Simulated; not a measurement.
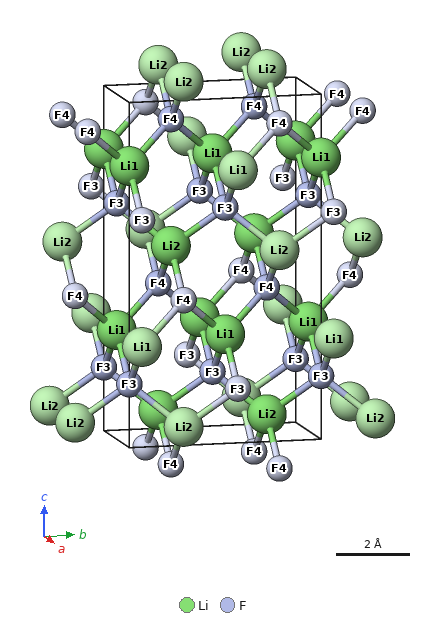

The input geometry of the first run (ball-and-stick view of the cell 4 times as large as that of the calculation, set on its symmetry axes, seen slightly off an axis; neighbours outside the cell are drawn fainter; atoms are numbered from 1 in the order of the input). Near neighbours in the crystal (not all of them lie inside the picture): Li has 4 F at 1.92 Å; F has 4 Li at 1.92 Å.

**LiF: a failed or faulty run and its cure**

System: LiF (Fdd2, 4 atoms in the cell).
Method of the first run: DFT, PBE, plane waves, PAW.

The structure was made by a generator, so it may or may not be a known phase. Text and figures count atoms from 1; the logs count them from 0 in places.

### Input, the first run
```yaml
crystal:
  lattice:
    - [0.0, 2.7474268, 4.8627756]
    - [1.4178329, 0.0, 4.8627756]
    - [1.4178329, 2.7474268, 0.0]
  atoms:
    - { symbol: Li, position: [0.183662, 0.183662, 0.816338] }
    - { symbol: Li, position: [0.433662, 0.433662, 0.066338] }
    - { symbol: F, position: [0.816338, 0.816338, 0.183662] }
    - { symbol: F, position: [0.066338, 0.066338, 0.433662] }
basis:
  ecutwfc: 420
kpoints:
  mp_grid: { grid: [10, 10, 10] }
hamiltonian:
  xc: pbe
scf:
  max_iter: 75
output:
  forces: true
  eigenvalues: true
  stress: true
relax:
  adjacent_minimum: "off"
  f_tol: 0.01
  max_steps: 80
  cell: { stress_tol: 0.05 }
```

Launched with:
```bash
dft run input.yaml --threads 1 --pin off --max-ram 3072MiB --backend cpu --events-out ev --progress --plain --runs-dir out
```

Hardware: 1 thread of AMD EPYC (Zen 5), 192 GiB of memory available, shared host.

### Output (the first run)
```
Error: YAML parse error: `scf.occupations.method` is required: fixed only where the cell keeps a band gap throughout the run, explicit beside scf.occupations.values (under evaluate: without them), else a smearing such as fermi_dirac (scf.occupations.width is optional; its entry in the input reference gives the default)
```

Q: Diagnose this run and give a change of the input that cures it.

A: This input holds a deliberate fault: no occupation method (`scf.occupations`). The program refused the input: “YAML parse error: `scf.occupations.method` is required: fixed only where the cell keeps a band gap throughout the run, explicit beside scf.occupations.values (under evaluate: without them), else a smearing such as fermi_dirac (scf.occupations.width is optional; its entry in the input reference gives the default)”

A run of the same system that converges differs from this input as follows (lines with − go, lines with + come):
```diff
-  max_iter: 75
+  occupations: { method: gaussian, width: 0.02 }
```

### Output, shortened to warnings, some set-up lines, iterations and results (the second run)
```
Basis set: ecut = 420 eV, 741 PW (Γ), exchange–correlation on 80×72×48 points (8 copies of the dense FFT grid, shifted against one another)
Symmetry: 4 space group operations
k-points: 171 of 1000 (time reversal used)
Initial density: superposition of atomic densities (neutral atoms: chi_scale 0, normalization atom), corrected by the library's trained network
[...]
SCF iter   1: F=—  HF=-2032.143878 eV  |F-HF|=—  |Δ(HF+E_count)|=         —  Δρ=1.02e-3  dr2=2.62e-4  ethr=1.77e-3  ⟨swp⟩=6.0  Hψ=11629  notcnv=0
SCF iter   2: F=—  HF=-2032.143951 eV  |F-HF|=—  |Δ(HF+E_count)|=   7.34e-5  Δρ=4.69e-4  dr2=2.88e-5  ethr=1.31e-6  ⟨swp⟩=2.0  Hψ=5814  notcnv=0
SCF iter   3: F=—  HF=-2032.144058 eV  |F-HF|=—  |Δ(HF+E_count)|=   1.07e-4  Δρ=1.64e-4  dr2=5.72e-6  ethr=1.44e-7  ⟨swp⟩=2.0  Hψ=4092  notcnv=0
SCF iter   4: F=—  HF=-2032.144081 eV  |F-HF|=—  |Δ(HF+E_count)|=   2.30e-5  Δρ=4.31e-5  dr2=4.25e-7  ethr=2.86e-8  ⟨swp⟩=2.0  Hψ=3766  notcnv=0
SCF iter   5: F=-2032.144081 eV  HF=-2032.144081 eV  |F-HF|=1.75e-8  |Δ(HF+E_count)|=   3.12e-8  Δρ=9.78e-6  dr2=1.93e-8  ethr=2.12e-9  ⟨swp⟩=2.2  Hψ=3458  notcnv=0
SCF iter   6: F=-2032.144081 eV  HF=-2032.144081 eV  |F-HF|=9.52e-10  |Δ(HF+E_count)|=   2.78e-8  Δρ=1.26e-6  dr2=3.19e-10  ethr=9.63e-11  ⟨swp⟩=1.4  Hψ=6955  notcnv=0
SCF 1 converged in 6 iterations: F = -2032.144081 eV  dr2 = 3.19e-10
relax step   1: F+E_penalty+E_count = -2032.14408133 eV  Δ(F+E_penalty+E_count) = +0.000e0 eV  max|allowed force component| = 6.401e-4 eV/Å  Δτ_max = 0.0000 Å  P = +0.012 GPa …
SCF iter   1: F=—  HF=-2032.144079 eV  |F-HF|=—  |Δ(HF+E_count)|=         —  Δρ=1.49e-6  dr2=5.92e-10  ethr=1.02e-7  ⟨swp⟩=2.2  Hψ=17092  notcnv=0
SCF iter   2: F=—  HF=-2032.144081 eV  |F-HF|=—  |Δ(HF+E_count)|=   2.67e-6  Δρ=1.08e-6  dr2=2.47e-10  ethr=2.96e-12  ⟨swp⟩=2.8  Hψ=4430  notcnv=0
SCF iter   3: F=-2032.144081 eV  HF=-2032.144081 eV  |F-HF|=1.59e-10  |Δ(HF+E_count)|=  9.78e-11  Δρ=4.23e-7  dr2=2.79e-11  ethr=1.00e-12  ⟨swp⟩=2.7  Hψ=8208  notcnv=0
SCF 2 converged in 3 iterations: F = -2032.144081 eV  dr2 = 2.79e-11
relax step   2: F+E_penalty+E_count = -2032.14408133 eV  Δ(F+E_penalty+E_count) = -1.824e-10 eV  max|allowed force component| = 6.381e-4 eV/Å  Δτ_max = 0.0000 Å  P = +0.012 …
basis re-selected at this cell: Δ(F+E_penalty+E_count) = -1.824e-10 eV, ΔP = -0.000 GPa vs the last step (what re-selecting the basis moved, of the pressure what is left beyond the Pulay correction that the steps carried, after the strain that the cell walked since its last selection, with what the …
SCF converged after 3 iterations
Free energy (F): -2032.144081 eV
Harris-Foulkes:  -2032.144081 eV  (|F-HF|=1.59e-10)
Internal energy: -2032.144081 eV  (E = F + TS)
E sigma→0 (E₀):  -2032.144081 eV
Fermi energy:    3.759758 eV
--- Per-component energies (eV) ---
  E_band       = -256.590329
  E_kinetic    = 460.119487
  E_local      = -1404.995433  (includes V_loc(G=0)·N_el)
  E_nonlocal   = 80.705532
  E_hartree    = 500.250404
  E_xc         = -183.221675
  E_vxc        = -234.951534  (∫ρ·V_xc dr)
  E_paw        = -443.489979  (= ΣΔE_a)
  E_vpaw       = -157.973342  (= ΣTr[D̂ρ^β])
  E_aug_tail   = 0.004137  (compensation charges beyond the density's cutoff)
  E_ewald      = -1041.516554
  E_smearing   = -0.000000  (= −TS)
  E_closure    = -0.000000  (closes the sum)
  Σ components = -2032.144081   (vs F -2032.144081, Δ=0.00e0)
--- Forces (eV/Å), atoms counted from 1 ---
  atom   1  Li    -0.00000000     0.00000000     0.00063742
  atom   2  Li     0.00000000     0.00000000     0.00063742
  atom   3  F      0.00000000     0.00000000    -0.00063880
  atom   4  F     -0.00000000     0.00000000    -0.00063880
  max |Σ_I F_I| component: 2.77e-6 eV/Å
--- Stress (GPa, compression-positive) ---
        0.037014       0.000000      -0.000000
        0.000000      -0.003314       0.000000
       -0.000000       0.000000       0.001824
  P = ⅓ Tr σ = 0.0118 GPa (0.118 kbar)
--- Relaxed structure (1 steps of the walk, 1 accepted, 1 SCFs on fresh bases) ---
  F+E_penalty+E_count = -2032.14408133 eV   max|allowed force component| = 6.381e-4 eV/Å   (the final SCF, on the basis selected at the relaxed cell)
  cell:  # Å, volume = 37.8848 Å³
    - [0.0, 2.7474268, 4.8627756]
    - [1.4178329, 0.0, 4.8627756]
    - [1.4178329, 2.7474268, 0.0]
  atoms:
    - { symbol: Li, position: [0.183662, 0.183662, 0.8163379999999999] }
    - { symbol: Li, position: [0.433662, 0.433662, 0.06633799999999995] }
    - { symbol: F, position: [0.816338, 0.816338, 0.18366199999999988] }
[...]
```

### The two runs side by side

```csv
quantity,the first run,the second run
outcome,refused,converged
free energy per atom (eV),–,−508.0360
gap on the mesh (eV),–,7.80
pressure (GPa),–,0.01
volume per atom (Å³),–,9.47
largest force (eV/Å),–,0.001
SCF iterations,–,9
irreducible k-points,–,171
```
